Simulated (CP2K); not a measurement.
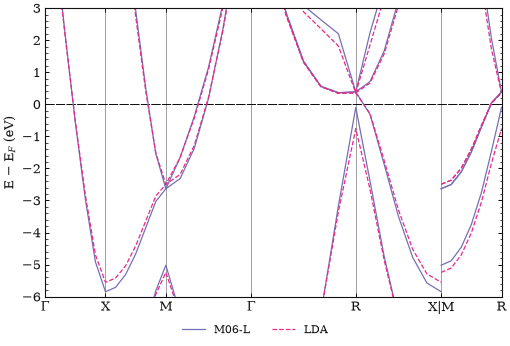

Band structures of simple cubic Ge, space group Pm-3m, 1 atom in the cell (cubic a = 2.710 Å), by two methods on the same cell. Each is counted from its own Fermi level.

**What changes from one method to the other?**

Both give a metal. Levels within 1 eV of the Fermi level in either run differ by 0.09 eV on average and by 0.66 eV at most (at R).

Settings. M06-L: POTENTIAL_UZH Ge GTH-PBE-q4; TZVP-MOLOPT-PBE-GTH basis, no spin polarisation, no spin-orbit coupling, 10×10×10 k mesh, Fermi-Dirac smearing of 0.05 eV (CP2K). LDA: GTH_POTENTIALS Ge GTH-PADE-q4; TZVP-MOLOPT-PBE-GTH basis, no spin polarisation, no spin-orbit coupling, 10×10×10 k mesh, Fermi-Dirac smearing of 0.05 eV (CP2K 2026.2).

Bands are joined in order of energy. The cell is at −6 GPa in LDA and −6 GPa in M06-L. The basis of atomic orbitals isn't converged, which shifts gaps and empty levels. The cell was built by a generator and needn't be a form met in nature. M06-L: the potentials were made for another functional.

Wall-clock times: LDA band structure, 9.8 s on one thread of Arm Neoverse V1; M06-L band structure, 14 s on one thread of Arm Neoverse V2. Launch command: `OMP_NUM_THREADS=1 cp2k.psmp -i ge_bands.inp -o ge_bands.out`. Each time covers all that its run computed. The hosts were shared, so the times are rough.
